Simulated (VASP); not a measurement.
```yaml
crystal:
  lattice:
    - [4.74529, 0.00000, 0.00000]
    - [-2.37264, 4.10954, 0.00000]
    - [0.00000, 0.00000, 2.47610]
  atoms:
    - { symbol: Al, position: [0.33333, 0.66667, 0.50000] }
    - { symbol: Al, position: [0.66667, 0.33333, 0.50000] }
    - { symbol: O, position: [0.50000, 0.50000, 0.00000] }
    - { symbol: O, position: [0.00000, 0.50000, 0.00000] }
    - { symbol: O, position: [0.50000, 0.00000, 0.00000] }
```

Space group P6/mmm; a cell that goes back to a database of computed crystals (as listed there, or changed since), not necessarily the ambient phase; a generated structure, not necessarily the stable one; computed pressure about 32 GPa in this cell.

All numbers below come from Kohn-Sham DFT of a periodic cell, PBE, VASP PAW PBE potentials, recommended in VASP.

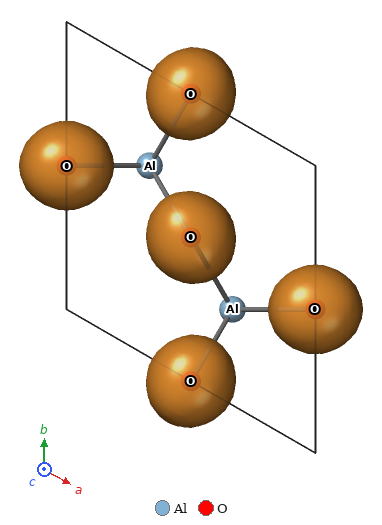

Al2O3. Isosurface of the valence pseudo-density at 1 e/Å³ (orange), seen along the c axis. Sticks mark near contacts.

Q: What does this surface tell about the bonding?

A: At this value the density breaks into separate islands; it holds about 60 % of the electrons treated as valence. It bridges none of the near contacts. It is pinched off along the shortest Al–O (1.85 Å) and Al–Al (2.48 Å) contacts. On the grid the lowest density along these lines, outside the cores, is 0.51 e/Å³ (Al–O, 1.85 Å) and 0.24 e/Å³ (Al–Al, 2.48 Å).

Q: Metal or insulator at this level of theory?

A: It is gapped, with a Kohn–Sham gap of 3.5 eV on the k-point mesh, an upper bound to the gap of this method.

The PBE single point behind this (5 atoms in its input) took 15 s of wall time on one MPI rank of Intel Xeon 6975P-C (Granite Rapids). Command: `mpirun -np 1 vasp_std > vasp.out`. The host was shared with other jobs, which can slow a run.
